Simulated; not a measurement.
## Single-point calculation, with input and output: MnIn7As8 (part 2 of 2)

The same run, continued: MnIn7As8 (defect cell, 16 atoms in the cell); DFT, PBE, PAW, plane waves, scalar-relativistic, spin-polarised; cutoff 420 eV, 2×2×2 k-mesh, Fermi–Dirac smearing of 0.02 eV, collinear spins. It belongs to a series of runs on one base structure; here: parallel moments, plain SCF.

Geometry of the input (Å; fractional positions):
```
0.0000  6.0580  6.0580
6.0580  0.0000  6.0580
6.0580  6.0580  0.0000
As 0.3638  0.3729  0.3772
As 0.3784  0.3814  0.8632
As 0.3746  0.8675  0.3767
As 0.3805  0.8724  0.8782
As 0.8703  0.3828  0.3718
As 0.8748  0.3708  0.8731
As 0.8685  0.8770  0.3810
As 0.8641  0.8794  0.8780
In 0.9878  0.0081  0.9939
In 0.9993  0.9984  0.4984
In 0.9947  0.5035  0.9993
In 0.9944  0.5021  0.5036
In 0.4980  0.0035  0.9897
In 0.4950  0.9957  0.5050
Mn 0.5031  0.4991  0.0015
In 0.5024  0.4989  0.4989
```

Output, continued
```
  k-point 0 ↑: bands = ["-73.8358", "-42.5858", "-42.5739", "-42.5618", "-27.4363", "-27.4339", "-27.4044", "-27.4000", "-27.3965", "-27.3849", "-27.3823", "-27.3672", "-27.3650", "-27.3580", "-27.3505", "-27.3484", "-27.3434", "-27.3427", "-27.3419", "-27.3399", "-27.3365", "-27.3363", "-27.3341", "-27.3226", "-27.3201", "-27.3181", "-27.3166", "-27.3136", "-27.3099", "-27.2877", "-27.2855", "-27.2753", "-27.2726", "-27.2720", "-27.2634", "-27.2622", "-27.2580", "-27.2539", "-27.2527", "-27.2526", "-27.2503", "-27.2438", "-27.2414", "-27.2391", "-7.0033", "-6.9833", "-6.9628", "-6.9345", "-6.9203", "-6.9035", "-6.8882", "-6.8233", "-6.8216", "-6.8038", "-6.7931", "-6.7895", "-6.7837", "-6.7759", "-6.7618", "-6.7482", "-6.7442", "-6.7400", "-6.7344", "-6.7293", "-6.7256", "-6.7237", "-6.7168", "-6.7076", "-6.7047", "-6.6958", "-6.6916", "-6.6854", "-6.6806", "-6.6712", "-6.6645", "-6.6553", "-6.6472", "-6.6107", "-6.6092", "-4.1085", "-2.7979", "-2.7791", "-2.7283", "-2.5706", "-2.2095", "-2.1987", "-2.1766", "1.6974", "1.7612", "1.8918", "1.9231", "1.9432", "2.0049", "3.3365", "4.6339", "4.6615", "4.6872", "4.8737", "4.8770", "5.3073", "5.3252", "5.3540", "5.5617", "5.5780", "5.6070", "6.6118", "6.6507", "6.6810", "6.7390", "6.7610", "7.0597", "7.1043", "7.1638", "7.5597", "8.0155", "8.0380", "8.0773", "8.5930", "8.6350", "8.6930", "9.0707", "9.3105", "9.3623", "9.4021", "9.8081", "9.9310", "10.6447", "11.6102", "11.6603", "11.7097", "12.2444", "12.2963", "12.3172", "12.4838", "12.5260", "12.7186", "12.7769", "12.8168", "14.5126"]
  k-point 1 ↑: bands = ["-73.8358", "-42.5858", "-42.5739", "-42.5618", "-27.4363", "-27.4339", "-27.4044", "-27.4000", "-27.3965", "-27.3849", "-27.3823", "-27.3672", "-27.3650", "-27.3580", "-27.3505", "-27.3484", "-27.3434", "-27.3427", "-27.3419", "-27.3399", "-27.3365", "-27.3363", "-27.3341", "-27.3226", "-27.3201", "-27.3181", "-27.3166", "-27.3136", "-27.3099", "-27.2877", "-27.2855", "-27.2753", "-27.2726", "-27.2720", "-27.2634", "-27.2622", "-27.2580", "-27.2539", "-27.2527", "-27.2526", "-27.2503", "-27.2438", "-27.2414", "-27.2391", "-6.9957", "-6.9602", "-6.9422", "-6.9340", "-6.9221", "-6.9043", "-6.8755", "-6.8467", "-6.8178", "-6.8082", "-6.7849", "-6.7796", "-6.7776", "-6.7735", "-6.7670", "-6.7601", "-6.7499", "-6.7411", "-6.7385", "-6.7328", "-6.7228", "-6.7181", "-6.7110", "-6.7079", "-6.7064", "-6.7031", "-6.7004", "-6.6944", "-6.6868", "-6.6807", "-6.6695", "-6.6578", "-6.6491", "-6.6127", "-6.6115", "-3.6186", "-3.4646", "-2.6419", "-2.5557", "-2.5147", "-2.4853", "-2.4079", "-2.3218", "2.0495", "2.1549", "2.1812", "2.2026", "2.2438", "3.2782", "3.7024", "4.3792", "4.5235", "4.5404", "4.6852", "4.7214", "4.7664", "4.9730", "5.0486", "5.2491", "5.2902", "5.3654", "5.8414", "5.9419", "6.0159", "6.0301", "6.0486", "6.2216", "6.2730", "7.1000", "7.1972", "7.5990", "7.6920", "8.8847", "9.0364", "9.8787", "9.9165", "9.9982", "10.0112", "10.1506", "10.7871", "11.7083", "11.8026", "11.8323", "11.9925", "12.0223", "12.2197", "12.3411", "12.4235", "12.5272", "12.6583", "12.9699", "13.1898", "13.5290", "13.5825", "13.6475"]
  k-point 2 ↑: bands = ["-73.8358", "-42.5858", "-42.5739", "-42.5618", "-27.4363", "-27.4339", "-27.4044", "-27.4000", "-27.3965", "-27.3849", "-27.3823", "-27.3672", "-27.3650", "-27.3580", "-27.3505", "-27.3484", "-27.3434", "-27.3427", "-27.3419", "-27.3399", "-27.3365", "-27.3363", "-27.3341", "-27.3226", "-27.3201", "-27.3181", "-27.3166", "-27.3136", "-27.3099", "-27.2877", "-27.2855", "-27.2753", "-27.2726", "-27.2720", "-27.2634", "-27.2622", "-27.2580", "-27.2539", "-27.2527", "-27.2526", "-27.2503", "-27.2438", "-27.2414", "-27.2391", "-6.9856", "-6.9743", "-6.9418", "-6.9392", "-6.9226", "-6.8993", "-6.8628", "-6.8534", "-6.8152", "-6.7982", "-6.7946", "-6.7862", "-6.7789", "-6.7702", "-6.7631", "-6.7606", "-6.7507", "-6.7431", "-6.7389", "-6.7291", "-6.7232", "-6.7210", "-6.7175", "-6.7114", "-6.7074", "-6.7013", "-6.6916", "-6.6901", "-6.6823", "-6.6811", "-6.6718", "-6.6614", "-6.6506", "-6.6137", "-6.6121", "-3.5898", "-3.4950", "-2.6256", "-2.5673", "-2.5110", "-2.4833", "-2.4161", "-2.3303", "2.0487", "2.1167", "2.2252", "2.2405", "2.2915", "3.2808", "3.6710", "4.3364", "4.4832", "4.5389", "4.7003", "4.7214", "4.7648", "4.9351", "4.9754", "5.2247", "5.3413", "5.3482", "5.8956", "5.9260", "5.9790", "6.0191", "6.0605", "6.2849", "6.2930", "7.0314", "7.2353", "7.6026", "7.7252", "8.8944", "9.0835", "9.7968", "9.9410", "10.0302", "10.0970", "10.1874", "10.7609", "11.6795", "11.7942", "11.8897", "11.9700", "12.0159", "12.1494", "12.3807", "12.4902", "12.5834", "12.7168", "12.8566", "13.2169", "13.5075", "13.5656", "13.6183"]
  k-point 7 ↓: bands = ["-69.5775", "-38.4002", "-38.3984", "-38.3860", "-27.4409", "-27.4380", "-27.4193", "-27.4152", "-27.4146", "-27.3918", "-27.3897", "-27.3736", "-27.3736", "-27.3703", "-27.3681", "-27.3669", "-27.3591", "-27.3561", "-27.3544", "-27.3516", "-27.3506", "-27.3378", "-27.3357", "-27.3343", "-27.3314", "-27.3305", "-27.3234", "-27.3216", "-27.3191", "-27.2895", "-27.2874", "-27.2765", "-27.2740", "-27.2737", "-27.2660", "-27.2640", "-27.2610", "-27.2562", "-27.2555", "-27.2551", "-27.2525", "-27.2468", "-27.2438", "-27.2417", "-6.9855", "-6.9655", "-6.9507", "-6.9342", "-6.9248", "-6.9130", "-6.8647", "-6.8471", "-6.8113", "-6.7980", "-6.7935", "-6.7828", "-6.7744", "-6.7657", "-6.7615", "-6.7550", "-6.7542", "-6.7442", "-6.7368", "-6.7296", "-6.7219", "-6.7168", "-6.7099", "-6.7070", "-6.7055", "-6.7006", "-6.6956", "-6.6910", "-6.6800", "-6.6760", "-6.6651", "-6.6577", "-6.6488", "-6.6131", "-6.6118", "-3.6375", "-3.5045", "-2.6988", "-2.5841", "-2.5704", "-2.5282", "-2.4755", "-2.3490", "2.1029", "2.1373", "2.1609", "2.2478", "2.3448", "3.3034", "3.8474", "4.4490", "4.7599", "4.8779", "4.8994", "4.9513", "4.9969", "5.6160", "5.7865", "5.8140", "5.8561", "5.8729", "6.0671", "6.0933", "6.6840", "6.7543", "7.0579", "7.1135", "8.6213", "8.7268", "8.7475", "8.9129", "9.1818", "9.2468", "9.2719", "9.8312", "9.9351", "10.0363", "10.4664", "10.5850", "11.0992", "11.7253", "11.7934", "11.9139", "11.9410", "12.0274", "12.2212", "12.3250", "12.6133", "12.6905", "12.8181", "12.9304", "13.3452", "13.4829", "13.5996", "13.6364"]
```

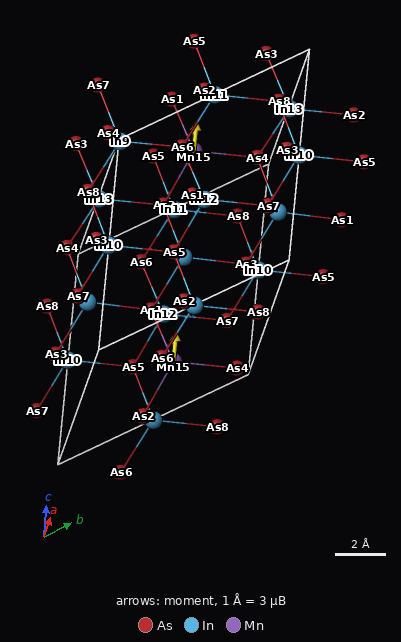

*Magnetic moments of the sites as yellow arrows (ball-and-stick view of the cell of the calculation, seen at an oblique angle; bonded neighbours outside the cell are drawn too; atoms are numbered from 1 in the order of the input); small moments hardly show. The run is collinear, so the axis drawn is arbitrary.*

Site moments: Mn15 (3.88 μB); As1 (−0.08 μB); As2, As4 (−0.07 μB); As6 (−0.06 μB). They are counted near the atoms and needn't add up to the moment of the cell.

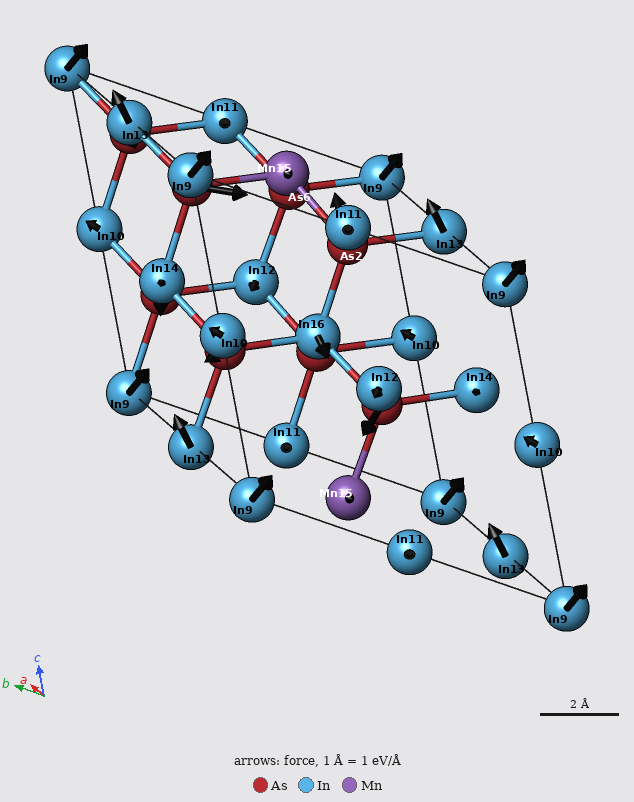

*Forces on the atoms as black arrows (ball-and-stick view of the cell of the calculation, seen at an oblique angle; atoms are numbered from 1 in the order of the input).*

The largest act on As4 (1.57 eV/Å); As2 (1.39 eV/Å); As6 (1.33 eV/Å); As1 (1.21 eV/Å), among others. The geometry is not a stationary point of this energy.

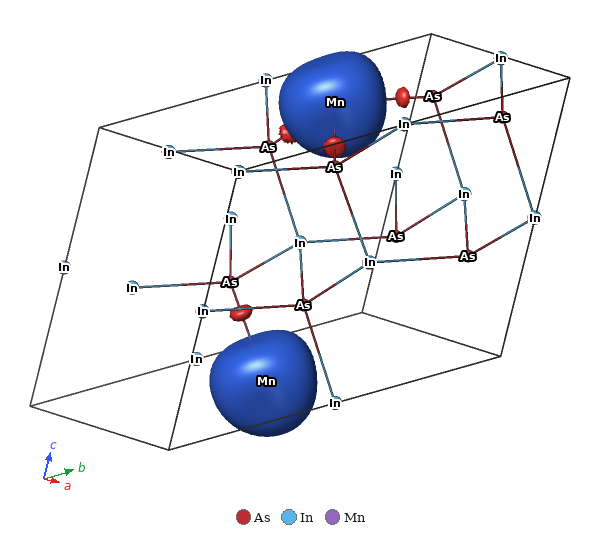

*Isosurfaces of the spin density at +0.04 (blue) and −0.04 e/Å³ (red), seen slightly off an axis. Sticks mark near contacts. The outline is the calculation cell.*

The spin density sits on Mn: +3.9 μB in one cell of 16 atoms. The cell of the calculation (16 atoms) carries 3.8 μB net. Core electrons are frozen (PAW), so the fields are smoothed inside the atomic spheres.

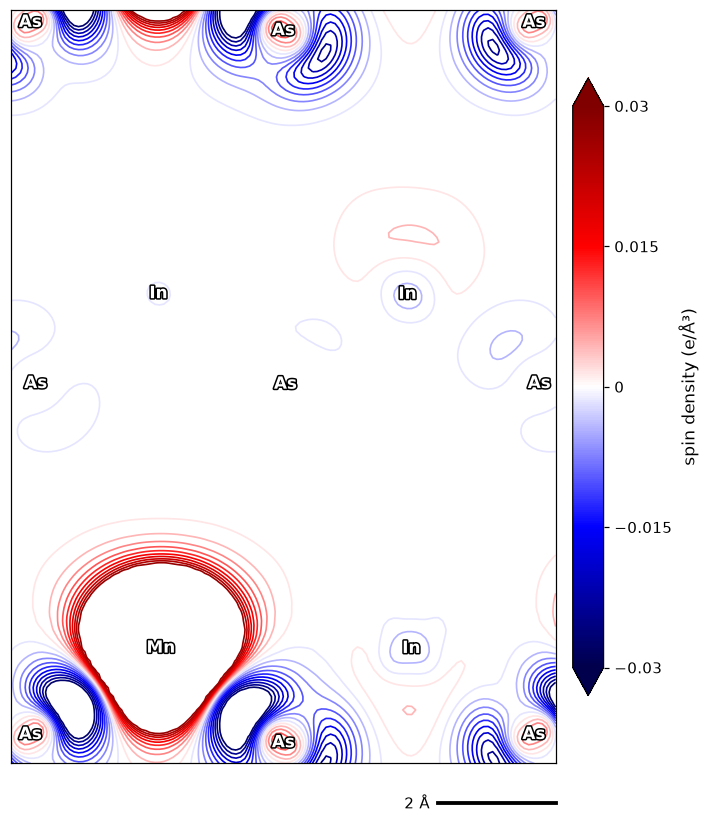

*Spin density on the (11̄0) plane of the calculation cell.*

Atoms in the plane: As, In and Mn. The spin density sits on Mn: +3.9 μB in one cell of 16 atoms. The cell of the calculation (16 atoms) carries 3.8 μB net.

Summary

```tsv
quantity	value
outcome	converged
electrons treated	226
free energy	−81934.1807 eV
Fermi energy	7.608 eV
net moment of the cell	3.82 μB
integrated absolute moment	4.89 μB
pressure	2.78 GPa
largest force (length of the vector)	1.574 eV/Å
wall time	33 s (CPU time 2 min)
peak memory	2 GiB
```

Hardware: 4 threads of Intel Xeon Platinum 8259CL (Skylake/Cascade Lake). The host was shared, and the program was a development build.
